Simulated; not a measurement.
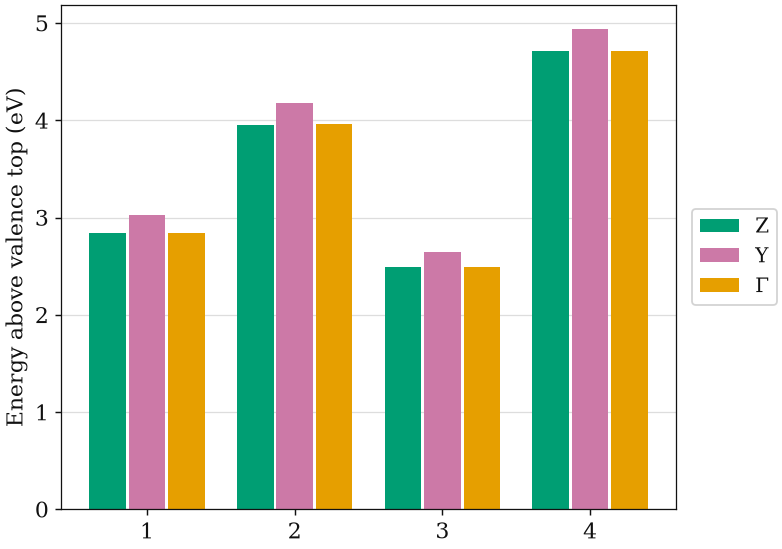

Lowest conduction level at each named k point, counted from the valence-band top at S, by several methods on one cell of Ba2HfTiO6, space group Pmm2, 10 atoms in the cell, relaxed with r2SCAN; a = 4.10 Å, b = 8.11 Å, c = 4.16 Å, α = 90.00°, β = 90.00°, γ = 90.00°. All runs are without spin-orbit coupling and carry no moments. In reduced coordinates of the cell that was run, Z is (0, −0.5, 0), Y is (0, 0, −0.5) and S is (−0.5, 0, −0.5).

Which column is which method? They are r2SCAN, PBE0, HSE06 and PBE.

1 is r2SCAN; 2 is HSE06; 3 is PBE; 4 is PBE0.

| method | program | Z (eV) | Y (eV) | Γ (eV) |
| --- | --- | --- | --- | --- |
| PBE | unnamed code | 2.49 | 2.65 | 2.49 |
| r2SCAN | unnamed code | 2.84 | 3.03 | 2.84 |
| HSE06 | unnamed code | 3.95 | 4.18 | 3.96 |
| PBE0 | unnamed code | 4.71 | 4.94 | 4.71 |

Does HSE06 shift these levels rigidly from PBE?

The shifts are +1.46 eV at Z, +1.53 eV at Y and +1.47 eV at Γ, and at points that aren't plotted +1.55 eV (T), +1.52 eV (X), +1.67 eV (S), +1.54 eV (U) and +1.66 eV (R): over the named points that both runs hold, a spread of 0.21 eV on a mean of 1.55 eV, so one shift describes them only roughly.

Settings. PBE: built-in PAW set, 6×4×6 k mesh, 420 eV cutoff, Fermi-Dirac smearing of 0.02 eV. r2SCAN: built-in PAW set, 6×4×6 k mesh, 500 eV cutoff, fixed occupations. HSE06: built-in PAW set, 4×2×4 k mesh, 420 eV cutoff, fixed occupations. PBE0: built-in PAW set, 4×2×4 k mesh, 420 eV cutoff, fixed occupations.

Spin-orbit coupling is left out, which matters for Hf. The cell was built by a generator and needn't be a form met in nature. r2SCAN, HSE06 and PBE0: the PAW data sets were made with another functional. LDA, GGA and most meta-GGA functionals understate gaps. HSE06 and PBE0: the k mesh is thin for exact exchange. In reduced coordinates of the cell that was run, T is (0, −0.5, −0.5), X is (−0.5, 0, 0), S is (−0.5, 0, −0.5), U is (−0.5, −0.5, 0) and R is (−0.5, −0.5, −0.5).

Wall time of the runs with 10 atoms in the input: PBE band structure, 24 s; r2SCAN single point, 25 s; PBE0 single point, 2.1 min; HSE06 single point, 2.5 min. They ran on 4 threads of AMD EPYC 7R43 (Zen 3). Launch command: `dft run input.yaml --threads 4 --pin off --max-ram 6451MiB --backend cpu --events-out ev --progress --plain --runs-dir out`. The times give a sense of scale, and aren't a controlled comparison. The hosts were shared, so the times are rough. The program was a development build.
